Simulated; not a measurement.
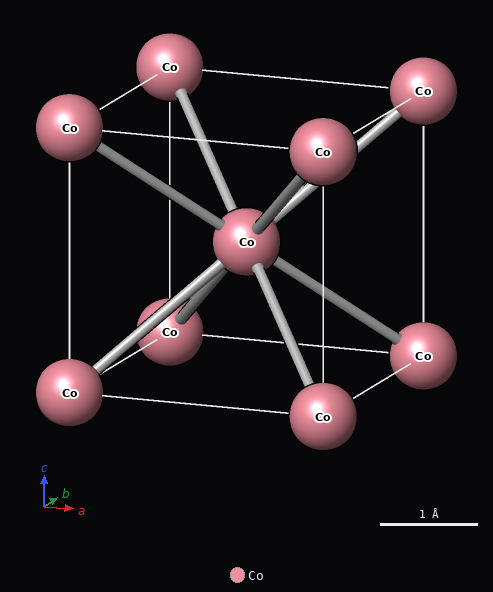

**Figure 1.** The structure as given in the input (ball-and-stick view of the cell 2 times as large as that of the calculation, set on its symmetry axes, seen slightly off an axis). Near neighbours in the crystal (not all of them lie inside the picture): Co has 8 Co at 2.44 Å.

# Single-point calculation, with input and output: Co

The run: single-point calculation of Co (Im-3m, 1 atom in the cell). Method and program: DFT PBE, scalar-relativistic, plane waves, PAW, spin-polarised.

The structure was made by a generator; it need not be a known phase. It belongs to a series of runs on one base structure; here: volume 11.176 Å³/atom. Figures and captions count atoms from 1; the log counts them from 0 in places.

Input file
```yaml
crystal:
  lattice:
    - [-1.4084529455, 1.4084529455, 1.4084529455]
    - [1.4084529455, -1.4084529455, 1.4084529455]
    - [1.4084529455, 1.4084529455, -1.4084529455]
  atoms:
    - { symbol: Co, position: [0.0, 0.0, 0.0], spin: 2.07 }
basis:
  ecutwfc: 420
  ecutrho_ratio: 4
kpoints:
  mp_grid: { grid: [10, 10, 10] }
hamiltonian:
  xc: pbe
scf:
  occupations: { method: gaussian, width: 0.05 }
output:
  forces: true
  stress: true
  eigenvalues: true
  populations: true
magnetization:
  spin_polarized: true
```

Hardware: 4 threads of an Arm (aarch64) CPU, shared host.

Log
```
Engine: dft, aarch64-unknown-linux-gnu
Pseudopotentials: kind: paw
Pseudopotential: Co, paw, valence charge 17, recommended cutoff 420 eV (normal), Co.paw
Functional definition: PBE
  parameter kappa = 0.804
  parameter beta = 0.06672455060314922
  exchange = pbe_x(kappa = kappa, mu = beta*pi^2/3)
  correlation = pbe_c(beta = beta)
Crystal: 1 atoms, lattice volume = 11.176 Å³
Basis set: ecut = 420 eV, 225 PW (Γ), exchange–correlation on 36×36×36 points (8 copies of the dense FFT grid, shifted against one another)
Bands: 14, of which v1, the nominal top of the filled ones, is band 9 counted from 1 (8 counted from 0)
Symmetry: 48 space group operations
Space group: Im-3m (ITA 229), of the structure as read, at distance tolerance 2.2e-5 Å
Magnetic group: BNS 229.140 (UNI 1642), of the structure as read, at distance tolerance 2.2e-5 Å
k-points: 47 of 1000
Non-local potential: Co, projectors of the file, l = 0: 3, l = 1: 2, l = 2: 3, l = 3: 1
PAW form: soft (Blöchl's): semilocal exchange-correlation on the pseudo side does not see the compensation charge
PAW one-centre angular grid: Co, 590 points (default); XC on 64 Gauss nodes
Initial density: superposition of atomic densities (chi_scale 0.1, normalization cell)
Starting moments: Σ|m| = 2.07 μB on 1 of 1 site
Initial wavefunctions: pseudopotential atomic-orbital guess
Functional: x = pbe(κ = 0.804, μ = 0.2195149727645171), c = pbe(β = 0.06672455060314922)
SCF iter   1: F=—  HF=-5125.791317 eV  |F-HF|=—  |Δ(HF+E_count)|=         —  Δρ=9.16e-2 (↑4.89e-2 ↓9.16e-2)  dr2=1.21e0  dr2_m=7.11e-2  M=1.884 μB ∫|m|=1.947 μB  β_m=0.30  ethr=3.10e-3  ⟨swp⟩=5.2  Hψ=6498  notcnv=0
Mixer restart at iter 1: flushing history
preconditioner: auto → none  [metal: Δε(μ)=0.034 eV  Ē_g=15.051 eV  σ=0.050 eV  W_gap=0.34  n_scr=0 (ndim 8)  ℏωp=33.3 eV  f_vac=0.000  D(μ)=1.36/eV (n_scr^D=18)]
SCF iter   2: F=—  HF=-5125.350793 eV  |F-HF|=—  |Δ(HF+E_count)|=   4.41e-1  Δρ=3.64e-2 (↑3.64e-2 ↓2.16e-2)  dr2=9.84e-2  dr2_m=3.59e-2  M=1.823 μB ∫|m|=1.916 μB  β_m=0.28  ethr=3.10e-3  ⟨swp⟩=2.8  Hψ=3125  notcnv=0  defer=86
SCF iter   3: F=—  HF=-5125.602030 eV  |F-HF|=—  |Δ(HF+E_count)|=   2.51e-1  Δρ=1.84e-2 (↑1.84e-2 ↓1.71e-2)  dr2=1.06e-2  dr2_m=2.33e-2  M=1.822 μB ∫|m|=1.922 μB  β_m=0.62  ethr=5.79e-4  ⟨swp⟩=2.5  Hψ=2452  notcnv=0  defer=88
SCF iter   4: F=—  HF=-5126.048646 eV  |F-HF|=—  |Δ(HF+E_count)|=   4.47e-1  Δρ=1.40e-2 (↑1.40e-2 ↓6.39e-3)  dr2=2.50e-2  dr2_m=2.87e-3  M=1.822 μB ∫|m|=1.950 μB  β_m=0.81  ethr=6.23e-5  ⟨swp⟩=2.4  Hψ=2706  notcnv=0  defer=86
SCF iter   5: F=—  HF=-5126.068019 eV  |F-HF|=—  |Δ(HF+E_count)|=   1.94e-2  Δρ=6.47e-3 (↑6.47e-3 ↓1.42e-3)  dr2=2.91e-3  dr2_m=1.16e-3  M=1.822 μB ∫|m|=1.959 μB  β_m=0.70  ethr=6.23e-5  ⟨swp⟩=2.1  Hψ=2978  notcnv=0  defer=90
SCF iter   6: F=—  HF=-5126.070985 eV  |F-HF|=—  |Δ(HF+E_count)|=   2.97e-3  Δρ=1.60e-3 (↑1.60e-3 ↓3.88e-4)  dr2=1.19e-4  dr2_m=9.42e-5  M=1.822 μB ∫|m|=1.958 μB  β_m=0.85  ethr=1.71e-5  ⟨swp⟩=2.1  Hψ=2117  notcnv=0  defer=89
SCF iter   7: F=—  HF=-5126.071106 eV  |F-HF|=—  |Δ(HF+E_count)|=   1.21e-4  Δρ=2.85e-4 (↑2.85e-4 ↓8.28e-5)  dr2=9.23e-6  dr2_m=1.43e-6  M=1.822 μB ∫|m|=1.958 μB  β_m=0.85  ethr=7.01e-7  ⟨swp⟩=2.2  Hψ=2048  notcnv=0  defer=90
SCF iter   8: F=—  HF=-5126.071109 eV  |F-HF|=—  |Δ(HF+E_count)|=   2.65e-6  Δρ=2.09e-5 (↑2.04e-5 ↓2.09e-5)  dr2=1.22e-7  dr2_m=5.09e-10  M=1.822 μB ∫|m|=1.958 μB  β_m=0.89  ethr=5.43e-8  ⟨swp⟩=2.3  Hψ=1672  notcnv=0  defer=90
SCF iter   9: F=—  HF=-5126.071109 eV  |F-HF|=—  |Δ(HF+E_count)|=   2.26e-8  Δρ=1.06e-5 (↑7.86e-6 ↓1.06e-5)  dr2=2.40e-8  dr2_m=3.23e-10  M=1.822 μB ∫|m|=1.958 μB  β_m=0.95  ethr=7.20e-10  ⟨swp⟩=2.0  Hψ=1774  notcnv=0  defer=90
SCF iter  10: F=-5126.071109 eV  HF=-5126.071109 eV  |F-HF|=1.46e-11  |Δ(HF+E_count)|=   1.62e-9  Δρ=9.83e-7 (↑9.83e-7 ↓5.41e-7)  dr2=4.09e-11  dr2_m=1.56e-11  M=1.822 μB ∫|m|=1.958 μB  ethr=1.41e-10  ⟨swp⟩=5.0  Hψ=4903  notcnv=0
SCF 1 converged in 10 iterations: F = -5126.071109 eV  dr2 = 4.09e-11
  greatest PAW one-centre occupation: 1.001 electrons in one spin orbital (limit 2), on the Co atom at site 0 (counted from 0), in its partial waves of l = 1
```

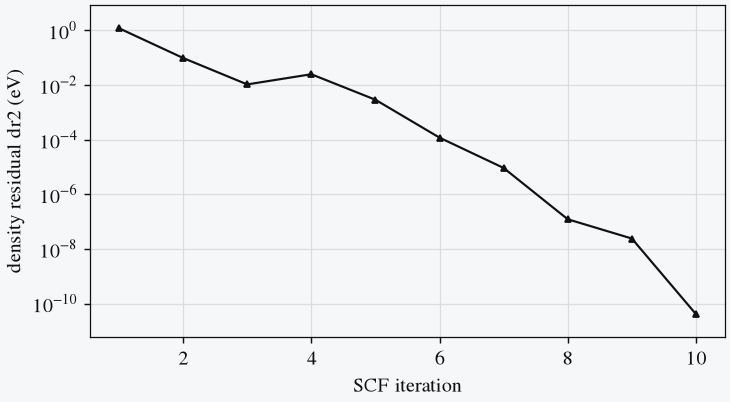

**Figure 2.** Convergence of the self-consistent field: density residual dr2 against the SCF iteration. The residual comes down, with one marked jump up, by a factor of about 2.5, at step 4.

```
SCF converged after 10 iterations
Magnetization: 1.8220 μB (9.4110 up, 7.5890 down)
Absolute magnetization: 1.9578 μB (∫|ρ↑−ρ↓|, with the PAW one-centre terms)
Spin contamination: 0.0279 ħ² per cell (⟨S²⟩ above its minimum at these occupations)
Per-site moments (μB) at R_I (Å): [(1.8844343523317522, 1.0062987254413662)]
Free energy (F): -5126.071109 eV
Harris-Foulkes:  -5126.071109 eV  (|F-HF|=1.46e-11)
Internal energy: -5126.069060 eV  (E = F + TS)
E sigma→0 (E₀):  -5126.070084 eV
Entropy (-TS):   -0.002049 eV (-2.049 meV/atom)
Fermi energy:    18.393776 eV
--- Per-component energies (eV) ---
  E_band       = -255.247539
  E_kinetic    = 452.247089
  E_local      = -2872.471212  (includes V_loc(G=0)·N_el)
  E_nonlocal   = 454.273806
  E_hartree    = 1201.688761
  E_xc         = -158.679017
  E_vxc        = -204.736098  (∫ρ·V_xc dr)
  E_paw        = -1514.955515  (= ΣΔE_a)
  E_vpaw       = -487.939078  (= ΣTr[D̂ρ^β])
  E_aug_tail   = 0.000089  (compensation charges beyond the density's cutoff)
  E_ewald      = -2688.173060
  E_smearing   = -0.002049  (= −TS)
  E_closure    = 0.000000  (closes the sum)
  Σ components = -5126.071109   (vs F -5126.071109, Δ=0.00e0)
--- Forces (eV/Å), atoms counted from 1 ---
  atom   1  Co    -0.00000000     0.00000000     0.00000000
  max |Σ_I F_I| component: 1.36e-31 eV/Å
--- Stress (GPa, compression-positive) ---
       -0.389190      -0.000000       0.000000
       -0.000000      -0.389190       0.000000
        0.000000       0.000000      -0.389190
  P = ⅓ Tr σ = -0.3892 GPa (-3.892 kbar)
--- Band table (eV; the first three rows and the last of 94) ---
  k-point 0 ↑: bands = ["-78.1678", "-41.2462", "-41.2462", "-41.2462", "9.1538", "15.3207", "15.3207", "15.3207", "16.3399", "16.3399", "43.2210", "43.2210", "43.2210", "48.1257"]
  k-point 1 ↑: bands = ["-78.1627", "-41.2746", "-41.2559", "-41.2461", "9.5624", "15.2232", "15.3087", "15.5185", "16.2544", "16.3482", "40.5757", "42.4514", "42.8352", "46.0998"]
  k-point 2 ↑: bands = ["-78.1497", "-41.3484", "-41.2810", "-41.2459", "10.7038", "14.9737", "15.2132", "16.0623", "16.1800", "16.3766", "35.8073", "40.2925", "42.1439", "42.8240"]
  k-point 46 ↓: bands = ["-75.7885", "-39.2378", "-39.2378", "-39.2378", "14.6633", "14.6633", "19.3166", "19.3166", "19.3166", "27.6959", "27.6959", "27.6959", "34.0411", "34.0411"]
--- Löwdin populations: 1 site ---
  site symbol       q [e]    m [muB]
     0     Co     16.7572     1.8884
  spilling = 0.014282 (of n_electrons = 17.000000)
```

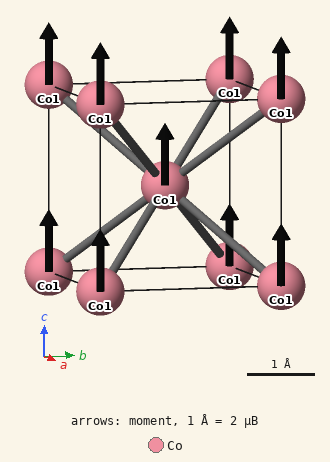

**Figure 3.** Magnetic moments of the sites as black arrows (ball-and-stick view of the cell 2 times as large as that of the calculation, set on its symmetry axes, seen slightly off an axis; atoms are numbered from 1 in the order of the input); small moments hardly show. The run is collinear, so the axis drawn is arbitrary. Site moments: Co1 (1.88 μB). They are counted near the atoms and needn't add up to the moment of the cell.

Results in brief

```tsv
quantity	value
outcome	converged
space group (tolerance 0.01 Å)	Im-3m (229)
electrons treated	17
free energy	−5126.0711 eV
Fermi energy	18.394 eV
gap on the k-point mesh	none (metallic)
net moment of the cell	1.82 μB
integrated absolute moment	1.96 μB
pressure	−0.39 GPa
largest force (length of the vector)	under 0.001 eV/Å
wall time	0.68 s (CPU time 1.9 s)
peak memory	0.27 GiB
```
